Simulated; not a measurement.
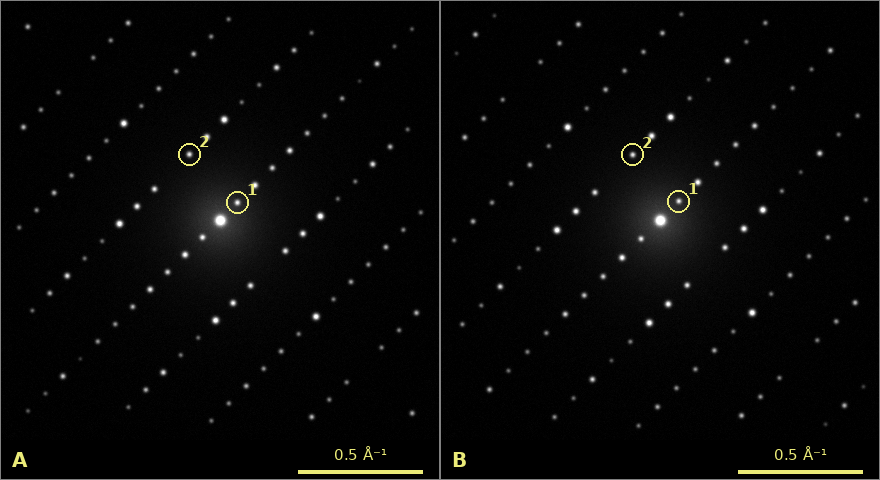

Kinematic electron diffraction patterns (200 kV, B = 0.5 Å², same scale) along [010] of the run's own cell, for the start and the end of one relaxation of SiI3 with the program, DFT PBE, scalar-relativistic, plane waves, PAW. k mesh 6×6×10. The start is a generated model structure, and the relaxation ends in the nearest stationary point of its symmetry, not necessarily the ground state. Spot 1 is -1 0 0 and spot 2 is -1 0 1 in both.

Start structure:

```yaml
crystal:
  lattice:
    - [10.69282, 0.00000, 0.00000]
    - [-5.34641, 9.26025, 0.00000]
    - [0.00000, 0.00000, 3.78151]
  atoms:
    - { symbol: Si, position: [0.33333, 0.66667, 0.25000] }
    - { symbol: Si, position: [0.66667, 0.33333, 0.75000] }
    - { symbol: I, position: [0.78123, 0.56247, 0.25000] }
    - { symbol: I, position: [0.21877, 0.78123, 0.75000] }
    - { symbol: I, position: [0.43753, 0.21877, 0.25000] }
    - { symbol: I, position: [0.21877, 0.43753, 0.75000] }
    - { symbol: I, position: [0.78123, 0.21877, 0.25000] }
    - { symbol: I, position: [0.56247, 0.78123, 0.75000] }
```

Q: Which pattern belongs to the start structure, and which to the relaxed one?

A: B is the start: its cell gives d(1) = 9.260 Å, d(2) = 3.501 Å and an angle of 67.8°. A is the relaxed structure, with d(1) = 10.048 Å (+8.5 %), d(2) = 3.414 Å (-2.5 %) and 70.1°.

Q: Name reflections whose intensity changes strongly on relaxation.

A: 7 0 1 goes from 3.6 to 15 % of the strongest spot; 4 0 0 goes from 20 to 45 % of the strongest spot; 5 0 2 goes from 13 to 6.4 % of the strongest spot.

Q: Summarise the relaxation behind the change.

A: The volume changed by +13.0 % to 52.91 Å³ an atom; with the mean shift removed, the atoms moved by up to 0.12 Å relative to the cell; the space group stayed P6_3/mmc (No. 194); the free energy fell by 28 meV an atom. Relaxed cell: a = 11.603 Å, b = 11.603 Å, c = 3.630 Å, α = 90.00°, β = 90.00°, γ = 120.00°.

The PBE cell relaxation behind this (8 atoms in its input) took 19 min (wall time) on one thread of Arm Neoverse N1, with a peak memory of 1.1 GiB. Launch command: `dft run input.yaml --threads 1 --pin off --max-ram 2560MiB --backend cpu --events-out ev --progress --plain --runs-dir out`. The host was shared with other jobs. The program was a development build.
